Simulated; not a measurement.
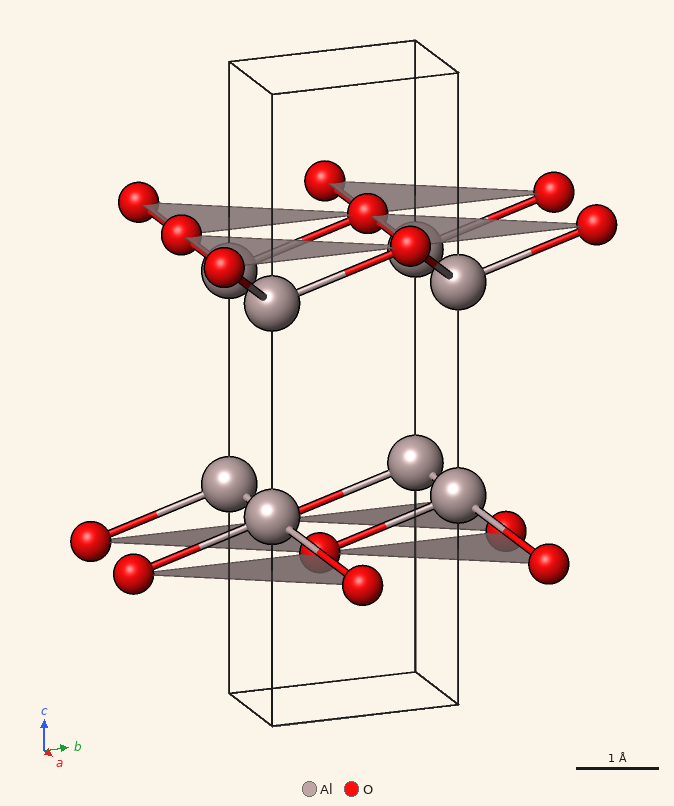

View slightly off an axis, drawn as a polyhedral model. The conventional unit cell is outlined; an atom on or near a face, edge or corner is repeated at each equivalent position. Some neighbours outside the box are added. Cell: a = 2.97 Å, b = 2.97 Å, c = 7.78 Å, α = 90.00°, β = 90.00°, γ = 120.00°.

The cell started as a structure type filled with these elements by a generator (whether the compound takes this form wasn't checked). Earlier steps of the study may have refined or changed the cell and positions. It went into a calculation with the program.

**State composition, symmetry and coordination.**

It has the composition AlO. The symmetry is that of P-3m1 (No. 164), on a primitive hexagonal lattice. Content of the cell: 2 Al, 2 O (Z = 2). Al is coordinated by three O in a trigonal pyramidal arrangement at about 1.8 Å. The coordination shell of O holds three Al in a trigonal pyramidal arrangement at about 1.8 Å. Some metal-metal contacts may not be counted. The contacts within bonding distance build AlO layers parallel to (001).

Results below were computed with an electronic-structure code, DFT PBE, scalar-relativistic, plane waves, PAW; the settings were plane waves up to 420 eV, a 12×12×4 grid in reciprocal space, Gaussian smearing of 0.02 eV, no spin polarisation.

**Is the electronic structure metallic or gapped?**

A semiconductor at this level, with a gap of 1.09 eV, indirect.

**Give the Bader charge of each element.**

Al +1.75 e; O -1.75 e.

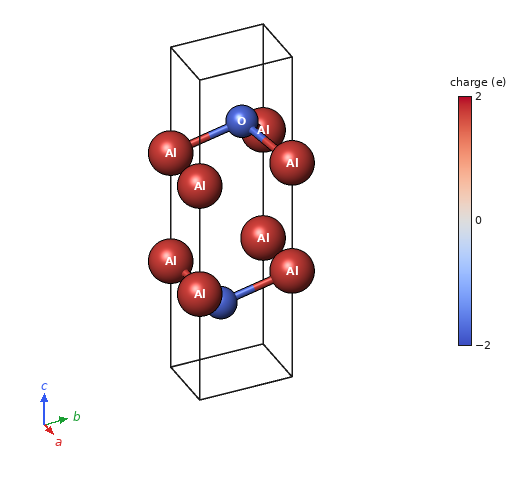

The atoms coloured by those charges. The run's cell of 4 atoms is drawn.

**Does this geometry sit at a stationary point of the energy?**

Yes. All forces vanish to within 0.01 eV/Å. The pressure is 0.0 GPa, close to zero.

Timing: the PBE single point behind this (4 atoms in its input) needed 48 s (wall time) on one thread of Arm Neoverse V2, with a peak memory of 0.36 GiB. The command was `dft run input.yaml --threads 1 --pin off --max-ram 2048MiB --backend cpu --events-out ev --progress --plain --runs-dir out`. The host was shared with other jobs. The program was a development build.
